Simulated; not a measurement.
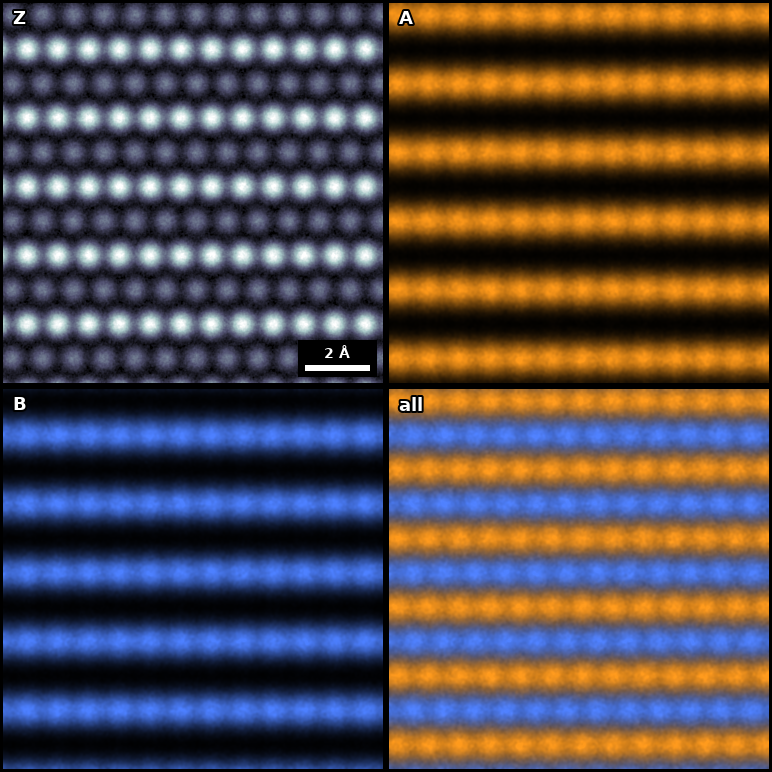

AlN (F-43m, No. 216) along [210]. Panel Z: The image is simulated as a sum over atoms of Z^1.6, blurred by a 0.59 Å probe (no channelling). The probe carries 15 % of its weight in a tail 2.5 times as wide. The display is stretched by a gamma of 0.65; percentages refer to the linear signal. Shot noise was added. The other panels are simulated element maps (the number of atoms of one element along the beam, blurred by 0.9 Å, with counting noise; each on its own scale, no channelling); the last overlays them. Structure used: the end point of a relaxation with DFT, LDA, plane waves, PAW; the starting structure was generated, so it need not be a known form of this composition.

Space group F-43m (No. 216). a = 4.342 Å, b = 4.342 Å, c = 4.342 Å, α = 90.00°, β = 90.00°, γ = 90.00°
| atom | site | symmetry | x | y | z |
| --- | --- | --- | --- | --- | --- |
| Al | 4a | -43m | 0.0000 | 0.0000 | 0.0000 |
| N | 4d | -43m | 0.2500 | 0.2500 | 0.7500 |

Which element does each lettered map show?

Answer. A: N, B: Al. The projected cell (0.97 × 2.17 Å, 90°) holds 2 columns: 1 of Al and 1 of N. No column is shared by two of the mapped elements.

The LDA relaxation behind this (2 atoms in its input) took 1 s of wall time on 8 threads of Intel Xeon 6975P-C (Granite Rapids), with a peak memory of 0.34 GiB. Command: `dft run input.yaml --threads 8 --pin off --max-ram 12902MiB --backend cpu --events-out ev --progress --plain --runs-dir out`. The host was shared, and the program was a development build.
